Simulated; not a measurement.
## What a change does: band-structure calculation on SnO

System: SnO (F-43m, 2 atoms in the cell).
Method of run 1: DFT, r2SCAN, plane waves, PAW, no spin polarisation.

The structure was built on a prototype by a generator. The geometry comes from this level: r2SCAN. Text and figures count atoms from 1; the logs count them from 0 in places.

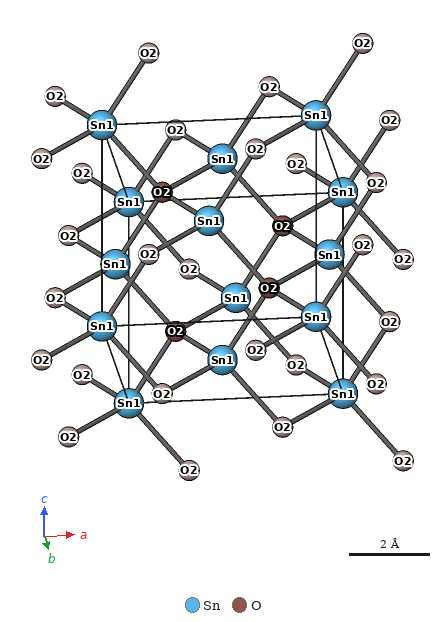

The structure as given in the input (ball-and-stick view of the cell 4 times as large as that of the calculation, set on its symmetry axes, seen at an oblique angle; neighbours outside the cell are drawn fainter; atoms are numbered from 1 in the order of the input). Near neighbours in the crystal (not all of them lie inside the picture): Sn has 4 O at 2.35 Å; O has 4 Sn at 2.35 Å.

### Input, run 1
```yaml
crystal:
  lattice:
    - [0.0, 2.7082147584, 2.7082147584]
    - [2.7082147584, 0.0, 2.7082147584]
    - [2.7082147584, 2.7082147584, 0.0]
  atoms:
    - { symbol: Sn, position: [0.0, 0.0, 0.0] }
    - { symbol: O, position: [0.25, 0.25, 0.25] }
kpoints:
  mp_grid: { grid: [8, 8, 8] }
  band_path:
    path:
      - [0.0, 0.0, 0.0]
      - [-0.5, -0.5, 0.0]
      - [-0.375, -0.375, 0.25]
      - [-0.375, 0.0, 0.375]
      - [0.0, 0.0, 0.5]
      - [-0.5, -0.25, 0.25]
      - [-0.5, -0.4, 0.1]
    npoints: 1
hamiltonian:
  xc: r2scan
scf:
  occupations: { method: fermi_dirac, width: 0.02 }
  n_extra_bands: 4
output:
  forces: true
  stress: true
  eigenvalues: true
```

Command:
```bash
dft run input.yaml --threads 2 --pin off --max-ram 2211MiB --backend cpu --events-out ev --progress --plain --runs-dir out
```

Hardware: 2 threads of Arm Neoverse N1, 98 GiB of memory available, shared host.

### Output, shortened to warnings, some set-up lines, iterations and results (run 1)
```
Basis set: ecut = 500 eV, 965 PW (Γ), exchange–correlation on 120×120×120 points (64 copies of the dense FFT grid, shifted against one another)
Symmetry: 24 space group operations
k-points: 29 of 512 (time reversal used)
Initial density: superposition of atomic densities (neutral atoms: chi_scale 0, normalization atom), corrected by the library's trained network
[...]
SCF iter   1: F=—  HF=-6606.041245 eV  |F-HF|=—  |Δ(HF+E_count)|=         —  Δρ=5.68e-3  dr2=7.93e-3  dr2_τ=2.93e-2  ethr=1.77e-3  ⟨swp⟩=5.9  Hψ=2315  notcnv=0
SCF iter   2: F=—  HF=-6606.066975 eV  |F-HF|=—  |Δ(HF+E_count)|=   2.57e-2  Δρ=3.02e-3  dr2=1.32e-3  dr2_τ=2.36e-4  ethr=3.97e-5  ⟨swp⟩=2.9  Hψ=1118  notcnv=0
SCF iter   3: F=—  HF=-6606.067230 eV  |F-HF|=—  |Δ(HF+E_count)|=   2.55e-4  Δρ=1.54e-3  dr2=1.04e-3  dr2_τ=1.00e-4  ethr=6.62e-6  ⟨swp⟩=2.0  Hψ=667  notcnv=0
SCF iter   4: F=—  HF=-6606.067167 eV  |F-HF|=—  |Δ(HF+E_count)|=   6.28e-5  Δρ=9.60e-4  dr2=3.99e-4  dr2_τ=3.11e-5  ethr=5.21e-6  ⟨swp⟩=2.0  Hψ=644  notcnv=0
SCF iter   5: F=—  HF=-6606.067099 eV  |F-HF|=—  |Δ(HF+E_count)|=   6.85e-5  Δρ=3.12e-4  dr2=4.55e-5  dr2_τ=7.97e-7  ethr=1.99e-6  ⟨swp⟩=1.0  Hψ=406  notcnv=0
SCF iter   6: F=—  HF=-6606.067087 eV  |F-HF|=—  |Δ(HF+E_count)|=   1.19e-5  Δρ=1.98e-5  dr2=1.01e-7  dr2_τ=3.52e-8  ethr=5.00e-10  ⟨swp⟩=5.5  Hψ=2149  notcnv=0
SCF iter   7: F=-6606.067087 eV  HF=-6606.067087 eV  |F-HF|=4.53e-8  |Δ(HF+E_count)|=   2.22e-7  Δρ=1.46e-5  dr2=8.60e-8  dr2_τ=4.36e-9  ethr=5.00e-10  ⟨swp⟩=5.8  Hψ=1706  …
SCF 1 converged in 7 iterations: F = -6606.067087 eV  dr2 = 8.60e-8
NSCF: frozen V_eff on 7 k-points
SCF converged after 7 iterations
Free energy (F): -6606.067087 eV
Harris-Foulkes:  -6606.067087 eV  (|F-HF|=4.53e-8)
Internal energy: -6606.066682 eV  (E = F + TS)
E sigma→0 (E₀):  -6606.066884 eV
Entropy (-TS):   -0.000405 eV (-0.203 meV/atom)
Fermi energy:    8.621141 eV
--- Per-component energies (eV) ---
  E_band       = -131.798807
  E_kinetic    = 359.759119
  E_local      = -1333.732729  (includes V_loc(G=0)·N_el)
  E_nonlocal   = 14.058035
  E_hartree    = 709.605417
  E_xc         = -448.600079
  E_vxc        = -210.638629  (∫ρ·V_xc dr)
  E_paw        = -4314.862556  (= ΣΔE_a)
  E_vpaw       = -394.021129  (= ΣTr[D̂ρ^β])
  E_aug_tail   = 0.001016  (compensation charges beyond the density's cutoff)
  E_vtau       = 13.567041  (kinetic-family band-sum trace: ∫τ·v_τ [+ j·A + Jᵃ·Aᵃ] dr)
  E_ewald      = -1592.998284
  E_core_change = 0.703379  (= ΣΔE_core)
  E_smearing   = -0.000405  (= −TS)
  E_closure    = -0.000000  (closes the sum)
  Σ components = -6606.067087   (vs F -6606.067087, Δ=0.00e0)
--- Forces (eV/Å), atoms counted from 1 ---
  atom   1  Sn    -0.00000000     0.00000000    -0.00000000
  atom   2  O      0.00000000    -0.00000000     0.00000000
  max |Σ_I F_I| component: 8.33e-17 eV/Å
--- Stress (GPa, compression-positive) ---
       -0.006425       0.000000      -0.000000
       -0.000000      -0.006425       0.000000
       -0.000000       0.000000      -0.006425
  P = ⅓ Tr σ = -0.0064 GPa (-0.064 kbar)
```

Run 2 used a changed input.

### The two runs side by side

| quantity | run 1 | run 2 |
| --- | --- | --- |
| outcome | converged | converged |
| free energy per atom (eV) | −3303.0335 | −3216.9092 |
| gap on the mesh (eV) | 0.00 | 0.00 |
| pressure (GPa) | −0.01 | −3.20 |
| largest force (eV/Å) | 0.000 | 0.000 |
| SCF iterations | 7 | 6 |
| irreducible k-points | 29 | 29 |
| plane waves at Γ | 965 | 749 |
| wall time (shared host) | 5.5 s | 2.5 s |

What was changed in the input?

The change (lines with − go, lines with + come):
```diff
-  xc: r2scan
+  xc: lda
```

The total energies belong to different methods, so their difference says nothing on which is more stable or more accurate. The pressure goes from −0.01 to −3.20 GPa. The functional changes from r2SCAN to LDA. The SCF takes 6 iterations against 7. The default cutoff goes from 500 to 420 eV with the change. The plane waves at Γ go from 965 to 749. On the same kind of shared host run 2 took about 0.44 times as long.

### Output, shortened to warnings, some set-up lines, iterations and results (run 2)
```
Basis set: ecut = 420 eV, 749 PW (Γ)
Symmetry: 24 space group operations
k-points: 29 of 512 (time reversal used)
Initial density: superposition of atomic densities (neutral atoms: chi_scale 0, normalization atom), corrected by the library's trained network
[...]
SCF iter   1: F=—  HF=-6433.861172 eV  |F-HF|=—  |Δ(HF+E_count)|=         —  Δρ=2.33e-2  dr2=2.40e-1  ethr=1.77e-3  ⟨swp⟩=6.0  Hψ=2268  notcnv=0
SCF iter   2: F=—  HF=-6433.826810 eV  |F-HF|=—  |Δ(HF+E_count)|=   3.44e-2  Δρ=1.22e-2  dr2=3.81e-2  ethr=1.20e-3  ⟨swp⟩=2.3  Hψ=813  notcnv=0
SCF iter   3: F=—  HF=-6433.818589 eV  |F-HF|=—  |Δ(HF+E_count)|=   8.22e-3  Δρ=2.45e-3  dr2=8.16e-4  ethr=1.90e-4  ⟨swp⟩=2.1  Hψ=583  notcnv=0
SCF iter   4: F=—  HF=-6433.818380 eV  |F-HF|=—  |Δ(HF+E_count)|=   2.09e-4  Δρ=3.10e-4  dr2=3.74e-5  ethr=4.08e-6  ⟨swp⟩=2.0  Hψ=636  notcnv=0
SCF iter   5: F=—  HF=-6433.818375 eV  |F-HF|=—  |Δ(HF+E_count)|=   5.81e-6  Δρ=5.82e-5  dr2=1.20e-6  ethr=1.87e-7  ⟨swp⟩=1.7  Hψ=445  notcnv=0
SCF iter   6: F=-6433.818375 eV  HF=-6433.818375 eV  |F-HF|=5.30e-8  |Δ(HF+E_count)|=   1.36e-8  Δρ=1.43e-5  dr2=6.54e-8  ethr=5.00e-10  ⟨swp⟩=6.0  Hψ=1846  notcnv=0
SCF 1 converged in 6 iterations: F = -6433.818375 eV  dr2 = 6.54e-8
NSCF: frozen V_eff on 7 k-points
SCF converged after 6 iterations
Free energy (F): -6433.818375 eV
Harris-Foulkes:  -6433.818375 eV  (|F-HF|=5.30e-8)
Internal energy: -6433.817855 eV  (E = F + TS)
E sigma→0 (E₀):  -6433.818115 eV
Entropy (-TS):   -0.000520 eV (-0.260 meV/atom)
Fermi energy:    8.220227 eV
--- Per-component energies (eV) ---
  E_band       = -123.978041
  E_kinetic    = 358.603167
  E_local      = -1336.985231  (includes V_loc(G=0)·N_el)
  E_nonlocal   = 21.418967
  E_hartree    = 705.309097
  E_xc         = -451.561857
  E_vxc        = -191.588046  (∫ρ·V_xc dr)
  E_paw        = -4138.127908  (= ΣΔE_a)
  E_vpaw       = -386.048546  (= ΣTr[D̂ρ^β])
  E_aug_tail   = 0.002375  (compensation charges beyond the density's cutoff)
  E_ewald      = -1592.998284
  E_core_change = 0.521820  (= ΣΔE_core)
  E_smearing   = -0.000520  (= −TS)
  E_closure    = 0.000000  (closes the sum)
  Σ components = -6433.818375   (vs F -6433.818375, Δ=0.00e0)
--- Forces (eV/Å), atoms counted from 1 ---
  atom   1  Sn    -0.00000000     0.00000000    -0.00000000
  atom   2  O      0.00000000    -0.00000000    -0.00000000
  max |Σ_I F_I| component: 2.96e-16 eV/Å
--- Stress (GPa, compression-positive) ---
       -3.197080      -0.000000      -0.000000
       -0.000000      -3.197080       0.000000
       -0.000000       0.000000      -3.197080
  P = ⅓ Tr σ = -3.1971 GPa (-31.971 kbar)
```
